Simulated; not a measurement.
# Rb2Te (antifluorite type): testing the settings of optics runs

Which of these optics inputs for Rb2Te (antifluorite type) end well? Each is run as it stands.

Computed with an electronic-structure code (plane waves, PAW; the settings change from run to run, as each input shows, unless a step's input says otherwise).

### 1 The structure to begin with

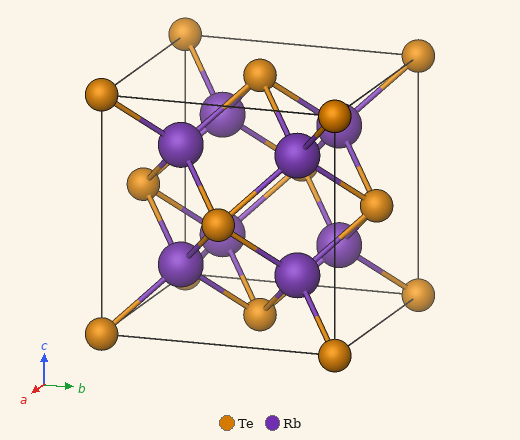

The starting structure, seen slightly off an axis (tellurium orange, rubidium purple). Atoms on the faces are drawn again on the opposite ones. The cell drawn here is the conventional one.

Coordinates:

```cif
data_structure
_symmetry_space_group_name_H-M 'Fm-3m'
_symmetry_Int_Tables_number 225
_cell_length_a 8.5523
_cell_length_b 8.5523
_cell_length_c 8.5523
_cell_angle_alpha 90.000
_cell_angle_beta 90.000
_cell_angle_gamma 90.000
_cell_volume 625.54
loop_
_atom_site_label
_atom_site_type_symbol
_atom_site_symmetry_multiplicity
_atom_site_Wyckoff_symbol
_atom_site_fract_x
_atom_site_fract_y
_atom_site_fract_z
_atom_site_occupancy
Te1 Te 4 a 0.00000 0.00000 0.00000 1
Rb1 Rb 8 c 0.25000 0.75000 0.75000 1
```

The cell was relaxed beforehand with r2SCAN; those runs aren't shown. No run includes spin-orbit coupling, which matters for Te.

For scale, an earlier run with the standard settings (PBE, 4×4×4, gaussian width 0.1 eV, scissors 0 eV) gave ε∞ 4.00; tallest peak of ε₂: 8.9 at 4.30 eV.

### 2 Input 1

File input.yaml:

```yaml
crystal:
  lattice:
    - [0.0, 4.2761695794, 4.2761695794]
    - [4.2761695794, 0.0, 4.2761695794]
    - [4.2761695794, 4.2761695794, 0.0]
  atoms:
    - { symbol: Te, position: [0.0, 0.0, 0.0] }
    - { symbol: Rb, position: [0.25, 0.25, 0.25] }
    - { symbol: Rb, position: [0.75, 0.75, 0.75] }
kpoints:
  mp_grid: { grid: [6, 6, 6] }
hamiltonian:
  xc: pbesol
scf:
  occupations: { method: fixed }
output:
  optics:
    e_range: [12, 0]
    de: 0.05
    sigma: 0.15
    scissors: 0.3
    scheme: fermi_dirac
    bands: scf
```

Run with:

```sh
> dft run input.yaml --threads 4 --pin off --max-ram 3686MiB --backend cpu --events-out ev --progress --plain --runs-dir out
```

Output:

```text
Error: invalid value for `output.optics.e_range`: [12, 0] eV must be finite with min < max
```

Run time: 0.12 s. Hardware: 4 threads of Arm Neoverse V1, shared host; peak memory 0.087 GiB.

What is wrong: The program refused the input. The photon range runs backwards. Fix: put the lower energy first.

### 3 Input 2

Edit input.yaml of step 2 so:

```diff
@@ -10,5 +10,5 @@
 kpoints:
-  mp_grid: { grid: [6, 6, 6] }
+  mp_grid: { grid: [4, 4, 4] }
 hamiltonian:
-  xc: pbesol
+  xc: lda
 scf:
@@ -17,7 +17,8 @@
   optics:
-    e_range: [12, 0]
-    de: 0.05
+    e_range: [2, 15]
+    de: 0.1
     sigma: 0.15
-    scissors: 0.3
-    scheme: fermi_dirac
-    bands: scf
+    scissors: 0.6
+    scheme: gaussian
+    bands: auto
+    eta: 0.1
```

Run with:

```sh
> dft run input.yaml --threads 4 --pin off --max-ram 3686MiB --backend cpu --events-out ev --progress --plain --runs-dir out
```

Output:

```text
Error: YAML parse error: error: line 24 column 5: unknown field `eta`, expected one of e_range, de, sigma, scheme, scissors, drude_damping, nscf_kmesh, kdotp_interpolation, bands, direct_gap_floor, off_mesh_gap_check, smearing_carriers
  --> <input>:24:5
   |
22 |     scheme: gaussian
23 |     bands: auto
24 |     eta: 0.1
   |     ^ unknown field `eta`, expected one of e_range, de, sigma, scheme, scissors, drude_damping, nscf_kmesh, kdotp_interpolation, bands, direct_gap_floor, off_mesh_gap_check, smearing_carriers
25 | checkpoint: { write: ck, compress: false, write_wavefunctions: false,…
   |
```

It took 0.02 s on 4 threads of Arm Neoverse V1, shared host; peak memory 0.022 GiB.

**Diagnosis.** The program refused the input. Optics has no key eta. To mend it, remove it; the width is sigma.

### 4 How the runs ended

```tsv
input	settings	ended	fault	time
1	PBEsol, 6×6×6, fermi-dirac width 0.15 eV, scissors 0.3 eV	refused	the photon range runs backwards	0.12 s
2	LDA, 4×4×4, gaussian width 0.15 eV, scissors 0.6 eV	refused	optics has no key eta	0.02 s
```

2 refused. No run passed without a fault or warning, so no result is quoted.
